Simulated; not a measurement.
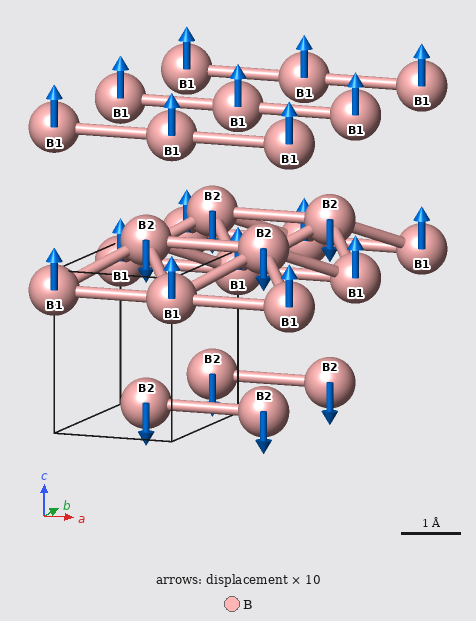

This is a relaxation of solid B (a generated structure, set up in Pmmn) (coarse preliminary run). The starting structure is drawn; blue arrows show the displacements (the part carried along by the change of the cell is left out), magnified 10 times.

A ball-and-stick model of the cell of the calculation, repeated 2 × 2 × 2 with one cell outlined, seen slightly off an axis.

Method: DFT PBE, scalar-relativistic, plane waves, PAW.

Input file:
```yaml
crystal:
  lattice:
    - [2.16233847, 0.0, 0.0]
    - [0.0, 3.00681455, 0.0]
    - [0.0, 0.0, 2.823973]
  atoms:
    - { symbol: B, position: [0.0, 0.0, 0.8788037] }
    - { symbol: B, position: [0.5, 0.5, 0.1211963] }
basis:
  ecutwfc: 420
kpoints:
  mp_grid: { grid: [8, 6, 6] }
hamiltonian:
  xc: pbe
scf:
  occupations: { method: gaussian, width: 0.1 }
  lower_state_search: "off"
output:
  forces: true
  stress: true
  eigenvalues: true
relax:
  adjacent_minimum: "off"
  f_tol: 0.04
  max_steps: 70
  cell: { stress_tol: 0.4 }
```

Run as
```bash
dft run input.yaml --threads 1 --pin off --max-ram 2560MiB --backend cpu --events-out ev --progress --plain --runs-dir out
```

What happened in the run?

After 24 accepted moves (27 points after the start) the energy has fallen by 1041 meV per atom. The largest force component goes from 1.6 to 0.0014 eV/Å. The pressure goes from −37.75 to 0.04 GPa. The SCF was repeated 3 times at an unchanged geometry on a basis and grid sized afresh for the cell, which shifted the energy by 20.9 meV per atom at most. The largest moves relative to the cell, 0.074 Å, are those of B1 and B2. B1 goes along +c. Cell: a 2.162 → 1.607 Å (−25.7 %), b 3.007 → 2.886 Å (−4.0 %), c 2.824 → 4.467 Å (+58.2 %). Volume +12.8 %. Among the contacts that change: B1–B1 2.162 → 1.607 Å, B1–B2 1.974 → 1.898 Å. Among the angles between lasting bonds that change: B2–B1–B2 139.4° → 121.0°. The space group stays Pmmn (No. 59). Cost: 54 s on 1 thread of Intel(R) Xeon(R) Processor @ 2.50GHz (Skylake/Cascade Lake) (shared host), peak memory 0.3 GiB.

Limits of the set-up: the k-point mesh may be coarse for a cell with partly filled bands.
